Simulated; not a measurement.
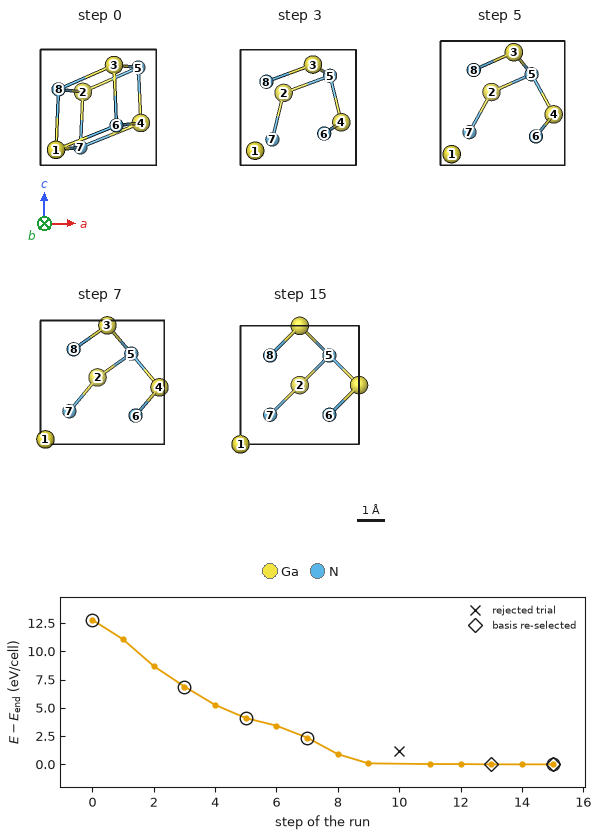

Frames of a relaxation of crystalline GaN (built on the FeSi (B20)_198 type) (coarse preliminary run), marked on the history of the run. A ball-and-stick model of the cell of the calculation, seen along the b axis.

Case: FeSi (B20) type (P2_13, No. 198).

Level of theory: DFT PBE, scalar-relativistic, plane waves, PAW. (plane-wave cutoff 420 eV; k-point mesh 4 × 4 × 4; occupations gaussian; smearing width 0.1 eV; no spin polarisation; cell and atoms relaxed; force threshold 0.04 eV/Å; at most 70 steps)

Describe the path.

Answer. The largest moves relative to the cell, 1.06 Å, are those of Ga1, Ga2, Ga3 and Ga4. Ga1 goes along [−1 −1 −1]. By element the largest moves are Ga 1.06 Å, N 0.74 Å. The drawn cell changes as follows: a = b = c 4.447 → 4.548 Å (+2.3 %); the volume changes by +7.0 %. Among the contacts that change: Ga1–N6 2.503 → 3.771 Å, Ga1–N6 (another image) 2.327 → 1.969 Å, Ga1–N5 2.230 → 1.969 Å. Bond angles that change, for instance: Ga2–N5–Ga3 71.7° → 109.5°, N5–Ga3–N7 74.2° → 109.5°, Ga1–N5–Ga2 137.4° → 109.5°. The space group (tolerance 0.01 Å) goes from P2_13 (No. 198) to F-43m (No. 216). Over 12 accepted moves (15 points after the start) the energy falls by 12.787 eV per cell of the calculation. Largest force component: 1.5 eV/Å at the start, 0.00056 eV/Å at the end. The pressure goes from −6.16 to 0.02 GPa. The line search rejected the trial step at point 10 of the run, counted from 0. At 2 points the geometry stayed and the basis and grid were re-selected for the new cell (energy shift of 25.1 meV per cell of the calculation at most each time). Energy changes below include the shifts from bases selected anew. From step 0 to 3: N atoms move most (0.53 Å), volume −1.0 %, energy −5.901 eV per cell of the calculation. From step 3 to 5: N atoms move most (0.35 Å), volume +24.7 %, energy −2.788 eV per cell of the calculation. From step 5 to 7: Ga atoms move most (0.41 Å), volume −1.0 %, energy −1.734 eV per cell of the calculation. From step 7 to 15: Ga atoms move most (0.31 Å), volume −12.5 %, energy −2.365 eV per cell of the calculation.

Cost: the PBE cell relaxation behind this (8 atoms in its input) needed 34 s of wall time on one thread of Intel Xeon 6975P-C (Granite Rapids), with a peak memory of 0.38 GiB. Launch command: `dft run input.yaml --threads 1 --pin off --max-ram 2560MiB --backend cpu --events-out ev --progress --plain --runs-dir out`. The host was shared, and the program was a development build.
